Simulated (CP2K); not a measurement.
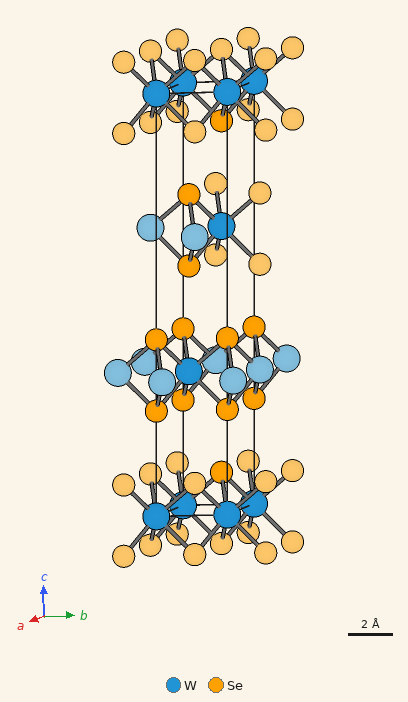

The input geometry (ball-and-stick view of the cell 3 times as large as that of the calculation, set on its symmetry axes, seen slightly off an axis; neighbours outside the cell are drawn fainter).

**Single-point calculation of WSe₂**

- system: WSe₂ (3 atoms in the cell)
- method: with the settings of its input (CP2K 2026.2)

The structure was built on a prototype by a generator. The geometry comes from this level: r2scan-rvv10. It belongs to a series of runs on one base structure; here: EPS_SCF = 1e-9.

## Input
```
&GLOBAL
 PROJECT run
 RUN_TYPE ENERGY_FORCE
 PRINT_LEVEL LOW
&END GLOBAL
&FORCE_EVAL
 METHOD QS
 STRESS_TENSOR ANALYTICAL
 &DFT
  BASIS_SET_FILE_NAME BASIS_MOLOPT
  POTENTIAL_FILE_NAME GTH_POTENTIALS
  &QS
   EXTRAPOLATION USE_GUESS
  &END QS
  &MGRID
   CUTOFF 350
   REL_CUTOFF 50
  &END MGRID
  &XC
   &XC_FUNCTIONAL PBE
   &END XC_FUNCTIONAL
  &END XC
  &KPOINTS
   SCHEME MONKHORST-PACK 5 5 5
   SYMMETRY F
   FULL_GRID F
  &END KPOINTS
  &SCF
   ADDED_MOS 9
   EPS_SCF 1e-9
   MAX_SCF 80
   &DIAGONALIZATION
   &END DIAGONALIZATION
   &MIXING
    METHOD BROYDEN_MIXING
    ALPHA 0.3
   &END MIXING
   &SMEAR
    METHOD FERMI_DIRAC
    ELECTRONIC_TEMPERATURE [K] 232
   &END SMEAR
   &PRINT
    &ITERATION_INFO
    &END ITERATION_INFO
   &END PRINT
  &END SCF
  &PRINT
   &BAND_STRUCTURE
    FILE_NAME bands.bs
    ADDED_MOS 6
    &KPOINT_SET
     UNITS B_VECTOR
     SPECIAL_POINT 0.00000000 0.00000000 0.00000000
     NPOINTS 0
    &END KPOINT_SET
    &KPOINT_SET
     UNITS B_VECTOR
     SPECIAL_POINT -0.50000000 -0.50000000 -0.50000000
     NPOINTS 0
    &END KPOINT_SET
    &KPOINT_SET
     UNITS B_VECTOR
     SPECIAL_POINT -0.50000000 -0.18065981 -0.81934019
     NPOINTS 0
    &END KPOINT_SET
    &KPOINT_SET
     UNITS B_VECTOR
     SPECIAL_POINT -0.18065981 0.18065981 -0.50000000
     NPOINTS 0
    &END KPOINT_SET
    &KPOINT_SET
     UNITS B_VECTOR
     SPECIAL_POINT 0.00000000 0.00000000 -0.50000000
     NPOINTS 0
    &END KPOINT_SET
    &KPOINT_SET
     UNITS B_VECTOR
     SPECIAL_POINT 0.00000000 0.34032990 -0.34032990
     NPOINTS 0
    &END KPOINT_SET
    &KPOINT_SET
     UNITS B_VECTOR
     SPECIAL_POINT -0.34032990 0.00000000 -0.65967010
     NPOINTS 0
    &END KPOINT_SET
    &KPOINT_SET
     UNITS B_VECTOR
     SPECIAL_POINT -0.50000000 0.00000000 -0.50000000
     NPOINTS 0
    &END KPOINT_SET
    &KPOINT_SET
     UNITS B_VECTOR
     SPECIAL_POINT 0.00000000 0.18229200 -0.18489600
     NPOINTS 0
    &END KPOINT_SET
    &KPOINT_SET
     UNITS B_VECTOR
     SPECIAL_POINT -0.16259383 0.16259383 -0.50000000
     NPOINTS 0
    &END KPOINT_SET
   &END BAND_STRUCTURE
  &END PRINT
 &END DFT
 &SUBSYS
  &CELL
   A 6.85029154 0.00000000 0.00000000
   B 6.05439981 3.20479908 0.00000000
   C 6.05439981 1.50357218 2.83019573
  &END CELL
  &COORD
   SCALED
   W -0.00001831 -0.00001831 -0.00001831
   Se 0.41765043 0.41765043 0.41765043
   Se 0.24903455 0.24903455 0.24903455
  &END COORD
  &KIND W
   BASIS_SET SZV-MOLOPT-SR-GTH
   POTENTIAL GTH-PBE
  &END KIND
  &KIND Se
   BASIS_SET SZV-MOLOPT-SR-GTH
   POTENTIAL GTH-PBE
  &END KIND
 &END SUBSYS
 &PRINT
  &STRESS_TENSOR
  &END STRESS_TENSOR
  &FORCES
  &END FORCES
 &END PRINT
&END FORCE_EVAL
```

Hardware: 2 threads of Intel Xeon (Sapphire Rapids), 16 GiB of memory available, shared host.

Launched with:
```bash
cp2k.psmp -i run.inp
```

## Log
```
8tmux2

 CP2K| version string:                                       CP2K version 2026.2
 CP2K|            td4 dftd4_v4_2 s_dftd3 mctc-lib tblite sirius libvori libbqb l
 CP2K|            libvdwxc hdf5 trexio greenx
 CP2K| Input file name                                                   run.inp

 GLOBAL| Force Environment number                                              1
 GLOBAL| Cholesky decomposition library                                ScaLAPACK
 GLOBAL| Direct generalized diagonalization requested                          F
 GLOBAL| Matrix multiplication library                                 ScaLAPACK

 GENERATE|  Preliminary Number of Bonds generated:                             0
 GENERATE|  Achieved consistency in connectivity generation.

 *******************************************************************************
 *******************************************************************************
 **                                                                           **
 **     #####                         ##              ##                      **
 **    ##   ##            ##          ##              ##                      **
 **   ##     ##                       ##            ######                    **
 **   ##     ##  ##   ##  ##   #####  ##  ##   ####   ##    #####    #####    **
 **   ##     ##  ##   ##  ##  ##      ## ##   ##      ##   ##   ##  ##   ##   **
 **   ##  ## ##  ##   ##  ##  ##      ####     ###    ##   ######   ######    **
 **    ##  ###   ##   ##  ##  ##      ## ##      ##   ##   ##       ##        **
 **     #######   #####   ##   #####  ##  ##  ####    ##    #####   ##        **
 **           ##                                                    ##        **
 **                                                                           **
 **                                                ... make the atoms dance   **
 **                                                                           **
 **                      J. Chem. Phys. 152, 194103 (2020)                    **
 **                                                                           **
 *******************************************************************************

 *** available. The full set of unoccupied MOs will be used. Use           ***
 *** 'ADDED_MOS -1' to always use all available MOs and to get rid of this ***
 *** warning.                                                              ***

 TOTAL NUMBERS AND MAXIMUM NUMBERS

  Total number of            - Atomic kinds:                                   2
                             - Atoms:                                          3
                             - Shell sets:                                     3
                             - Shells:                                         8
                             - Primitive Cartesian functions:                 14
                             - Cartesian basis functions:                     19
                             - Spherical basis functions:                     18

  Maximum angular momentum of- Orbital basis functions:                        2
                             - Local part of the GTH pseudopotential:          2
                             - Non-local part of the GTH pseudopotential:      4

 SCF PARAMETERS         Density guess:                                    ATOMIC
                        --------------------------------------------------------
                        max_scf:                                              80
                        max_scf_history:                                       0
                        max_diis:                                              4
                        --------------------------------------------------------
                        eps_scf:                                        1.00E-09
                        eps_scf_history:                                0.00E+00
                        eps_diis:                                       1.00E-01
                        eps_eigval:                                     1.00E-05
                        --------------------------------------------------------
                        level_shift [a.u.]:                             0.000000
                        added MOs                                         5    0
                        --------------------------------------------------------
                        Mixing method:                            BROYDEN_MIXING
                                                charge density mixing in g-space
                        --------------------------------------------------------
                        Smear method:                                FERMI_DIRAC
                        Electronic temperature [K]:                        232.0
                        Electronic temperature [a.u.]:                  7.35E-04
                        Accuracy threshold:                             1.00E-10
                        --------------------------------------------------------
                        No outer SCF

 Extrapolation method: initial_guess

 Number of electrons:                                                         26
 Number of occupied orbitals:                                                 13
 Number of molecular orbitals:                                                18

 Number of orbital functions:                                                 18
 Number of independent orbital functions:                                     18

 SCF WAVEFUNCTION OPTIMIZATION

  ------------------------------------------------------------------------------
     1 NoMix/Diag. 0.30E+00    0.8     1.53053137       -87.5199435119 -8.75E+01
     2 Broy./Diag. 0.30E+00    1.2     0.08026728       -87.0323404011  4.88E-01
     3 Broy./Diag. 0.30E+00    1.3     0.01104500       -86.8607202489  1.72E-01
     4 Broy./Diag. 0.30E+00    1.3     0.02627868       -87.0103236124 -1.50E-01
     5 Broy./Diag. 0.30E+00    1.2     0.00239025       -86.9917088226  1.86E-02
     6 Broy./Diag. 0.30E+00    1.2     0.00210648       -87.0070566698 -1.53E-02
     7 Broy./Diag. 0.30E+00    1.2     0.00017454       -87.0016533417  5.40E-03
     8 Broy./Diag. 0.30E+00    1.2     0.00026079       -87.0005509329  1.10E-03
     9 Broy./Diag. 0.30E+00    1.2     0.00002195       -87.0001548270  3.96E-04
    10 Broy./Diag. 0.30E+00    1.2     0.00001106       -86.9998593093  2.96E-04
    11 Broy./Diag. 0.30E+00    1.2     0.00001052       -86.9997297281  1.30E-04
    12 Broy./Diag. 0.30E+00    1.2     0.00000061       -86.9997297315 -3.42E-09
    13 Broy./Diag. 0.30E+00    1.2     0.00000060       -86.9997257424  3.99E-06
    14 Broy./Diag. 0.30E+00    1.2     0.00000011       -86.9997260406 -2.98E-07
    15 Broy./Diag. 0.30E+00    1.2     0.00000005       -86.9997258739  1.67E-07
    16 Broy./Diag. 0.30E+00    1.2     5.4655E-09       -86.9997259521 -7.82E-08
    17 Broy./Diag. 0.30E+00    1.2     9.2028E-09       -86.9997260869 -1.35E-07
    18 Broy./Diag. 0.30E+00    1.2     1.3052E-09       -86.9997261234 -3.65E-08
    19 Broy./Diag. 0.30E+00    1.2     8.9359E-10       -86.9997261408 -1.74E-08

  *** SCF run converged in    19 steps ***

  Electronic density on regular grids:        -25.9999999985        0.0000000015
  Core density on regular grids:               25.9999999965       -0.0000000035
  Total charge density on r-space grids:       -0.0000000020
  Total charge density g-space grids:          -0.0000000020

  Overlap energy of the core charge distribution:               0.00000001272606
  Self energy of the core charge distribution:               -142.21510853262618
  Core Hamiltonian energy:                                     32.42387696281026
  Hartree energy:                                              34.88680369280696
  Exchange-correlation energy:                                -12.09529827653951
  Electronic entropic energy:                                  -0.00000000000000
  Fermi energy:                                                 0.33363465103703

  Total energy:                                               -86.99972614082239
  Total energy (extrapolated to T->0):                        -86.99972614082239

 KPOINTS| Band Structure Calculation
 KPOINTS| Number of k-point sets                                              10
 KPOINTS| Number of added MOs/bands                                            6
 KPOINTS| Number of k-points in set    1                                       1
 KPOINTS| In units of b-vector [2pi/Bohr]
 KPOINTS| Special point     1 not specifi     0.000000     0.000000     0.000000
 KPOINTS| Time for k-point line                                            0.002
 KPOINTS| Number of k-points in set    2                                       1
 KPOINTS| In units of b-vector [2pi/Bohr]
 KPOINTS| Special point     1 not specifi    -0.500000    -0.500000    -0.500000
 KPOINTS| Time for k-point line                                            0.002
 KPOINTS| Number of k-points in set    3                                       1
 KPOINTS| In units of b-vector [2pi/Bohr]
 KPOINTS| Special point     1 not specifi    -0.500000    -0.180660    -0.819340
 KPOINTS| Time for k-point line                                            0.002
 KPOINTS| Number of k-points in set    4                                       1
 KPOINTS| In units of b-vector [2pi/Bohr]
 KPOINTS| Special point     1 not specifi    -0.180660     0.180660    -0.500000
 KPOINTS| Time for k-point line                                            0.002
 KPOINTS| Number of k-points in set    5                                       1
 KPOINTS| In units of b-vector [2pi/Bohr]
 KPOINTS| Special point     1 not specifi     0.000000     0.000000    -0.500000
 KPOINTS| Time for k-point line                                            0.002
 KPOINTS| Number of k-points in set    6                                       1
 KPOINTS| In units of b-vector [2pi/Bohr]
 KPOINTS| Special point     1 not specifi     0.000000     0.340330    -0.340330
 KPOINTS| Time for k-point line                                            0.002
 KPOINTS| Number of k-points in set    7                                       1
 KPOINTS| In units of b-vector [2pi/Bohr]
 KPOINTS| Special point     1 not specifi    -0.340330     0.000000    -0.659670
 KPOINTS| Time for k-point line                                            0.001
 KPOINTS| Number of k-points in set    8                                       1
 KPOINTS| In units of b-vector [2pi/Bohr]
 KPOINTS| Special point     1 not specifi    -0.500000     0.000000    -0.500000
 KPOINTS| Time for k-point line                                            0.001
 KPOINTS| Number of k-points in set    9                                       1
 KPOINTS| In units of b-vector [2pi/Bohr]
 KPOINTS| Special point     1 not specifi     0.000000     0.182292    -0.184896
 KPOINTS| Time for k-point line                                            0.002
 KPOINTS| Number of k-points in set   10                                       1
 KPOINTS| In units of b-vector [2pi/Bohr]
 KPOINTS| Special point     1 not specifi    -0.162594     0.162594    -0.500000
 KPOINTS| Time for k-point line                                            0.001

 ENERGY| Total FORCE_EVAL ( QS ) energy [hartree]            -86.999726150699885

 FORCES| Atomic forces [hartree/bohr]
 FORCES|   Atom     x               y               z               |f|
 FORCES|      1 -1.78630279E-04 -4.43934900E-05 -2.66987673E-05   1.85990276E-04
 FORCES|      2  2.88955984E-02  7.17607236E-03  4.31352890E-03   3.00841845E-02
 FORCES|      3 -2.87179761E-02 -7.13192920E-03 -4.28698061E-03   2.98992437E-02
 FORCES| Sum    -1.00799575E-06 -2.50329609E-07 -1.50472674E-07
 FORCES| Total atomic force                                       1.04945813E-06

 STRESS| Analytical stress tensor [bar]
 STRESS|                        x                   y                   z
 STRESS|      x        1.53499878626E+05   4.10532447541E+03   2.46801148263E+03
 STRESS|      y        4.10532447541E+03   1.37989027440E+05   6.12880147768E+02
 STRESS|      z        2.46801148263E+03   6.12880147768E+02   1.37336214736E+05
 STRESS| 1/3 Trace                                             1.42941706934E+05
 STRESS| Determinant                                           2.90575906018E+15

 STRESS| Eigenvectors and eigenvalues of the analytical stress tensor [bar]
 STRESS|                        1                   2                   3
 STRESS| Eigenvalues   1.36967775103E+05   1.36969472056E+05   1.54887873644E+05
 STRESS|      x          -0.145949432790     -0.236978341321      0.960489473557
 STRESS|      y          -0.006984141168      0.971108289595      0.238537023650
 STRESS|      z           0.989267398048     -0.028106149228      0.143387794234
```

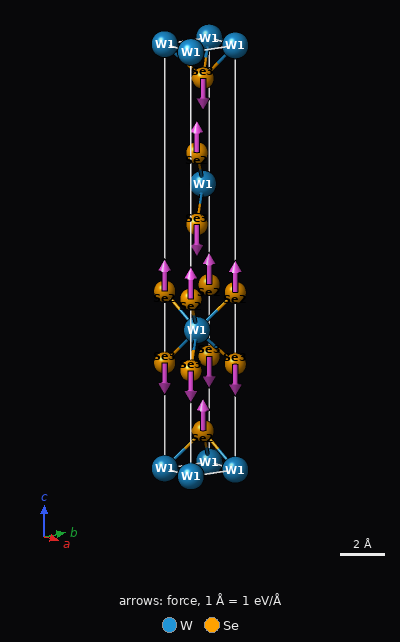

Forces on the atoms as pink arrows (ball-and-stick view of the cell 3 times as large as that of the calculation, set on its symmetry axes, seen slightly off an axis; atoms are numbered from 1 in the order of the input); the smallest are left out. The largest act on Se2 (1.55 eV/Å); Se3 (1.54 eV/Å). The geometry is not a stationary point of this energy.

## Results in brief

| quantity | value |
| --- | --- |
| outcome | converged |
| space group (tolerance 0.01 Å) | R3m (160) |
| electrons treated | 26 |
| free energy | −2367.3831 eV |
| band gap | 0.83 eV |
| pressure | 14.29 GPa |
| largest force (length of the vector) | 1.547 eV/Å |
| wall time | 26 s (CPU time 50 s) |
| peak memory | 0.46 GiB |

## Remarks

Settings noted for this run: EPS_SCF = 1e-9. Spin–orbit coupling is left out, which matters for W. The cell is under a pressure of 14.3 GPa at this level, so it is not at its volume of zero pressure.
